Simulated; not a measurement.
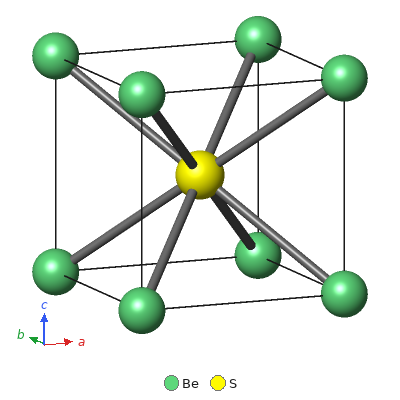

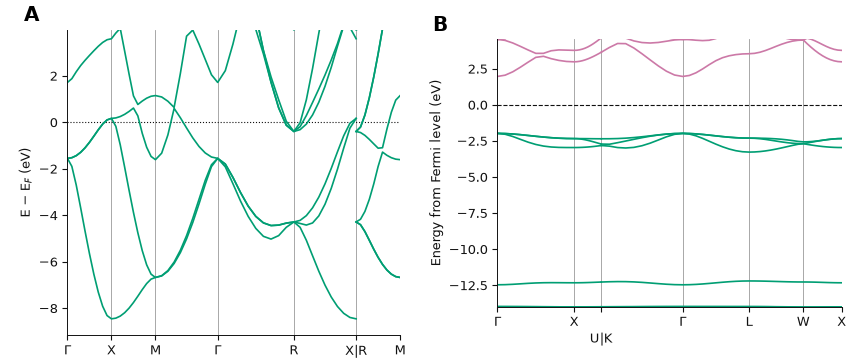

The first picture shows a structure, the second two computed band structures of different materials (energies from the Fermi level, put mid-gap where there is a gap). The structure was calculated with DFT, PBE, plane waves, PAW, no spin polarisation.

> Which plot belongs to the structure shown?

A. The structure is BeS, space group Pm-3m (No. 221), 2 atoms in the cell, CsCl type, and the calculation gives a metal. The other plot: B is KI, space group Fm-3m, 2 atoms in the cell, rocksalt type (PBE, gap 3.9 eV).

Run times: of two timed runs behind this (PBE band structure; inputs of 2 atoms), the shorter took 0.62 s of wall time and the longer 2.4 s, on 2 threads of Arm Neoverse V1. The hosts were shared, and the program was a development build.
